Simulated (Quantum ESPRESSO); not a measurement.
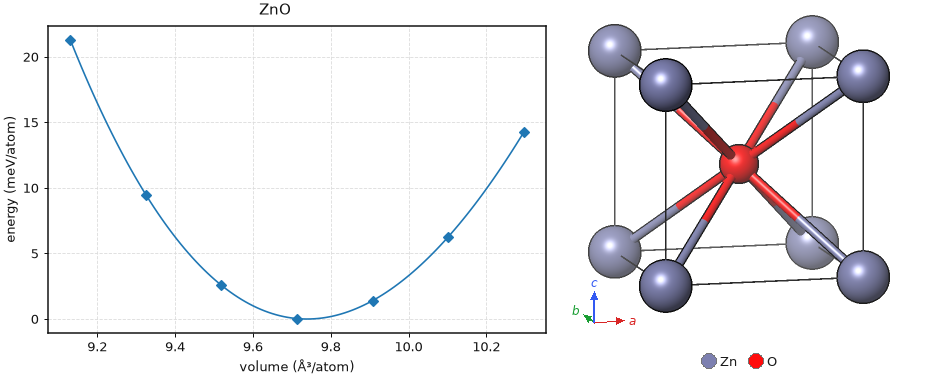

The plot gives the computed energy against volume for ZnO, space group Pm-3m (No. 221) (cell built by us, not taken from a database). The conventional cell is drawn beside the plot.

Starting cell:
```
Zn O
1.0
     2.68821    0.00000    0.00000
     0.00000    2.68821    0.00000
     0.00000    0.00000    2.68821
Zn O
1 1
Direct
  0.00000 0.00000 0.00000
  0.50000 0.50000 0.50000
```

Calculation (Quantum ESPRESSO 7.5): plane-wave DFT, no spin polarisation; energies at scaled volumes of the given cell, shape and fractions fixed, counted from the fit's minimum, third-order Birch-Murnaghan fit. Level: PBE.

```tsv
setting	value
k mesh	10×10×10
occupations	Fermi–Dirac
smearing width	0.05 eV
potentials	SSSP 1.3 efficiency PBE
wave cutoff	748.3 eV
density cutoff	5987 eV
```

This calculation gives: equilibrium volume 9.74 Å³/atom and bulk modulus 159 GPa.

Now Zn is replaced by Si on all its sites, which gives SiO in the same structure. The second calculation uses k mesh 9×9×9. How do these quantities change?

The equilibrium volume rises from 9.74 to 11.07 Å³/atom (+14 %) and the bulk modulus falls from 159 to 129 GPa (−19 %).

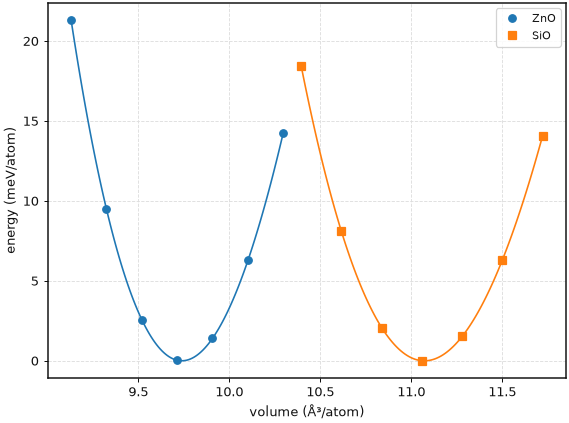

The two results together.

V0 and the bulk modulus come from third-order Birch–Murnaghan fits.

Timing: of two timed runs behind this (PBE equation of state; inputs of 2 atoms), the shorter needed 58 s of wall time and the longer 74 s, on one thread of Arm Neoverse V1 or Arm Neoverse V2. Launch command: `OMP_NUM_THREADS=1 pw.x -in pw.in > pw.out`. The hosts were shared with other jobs.
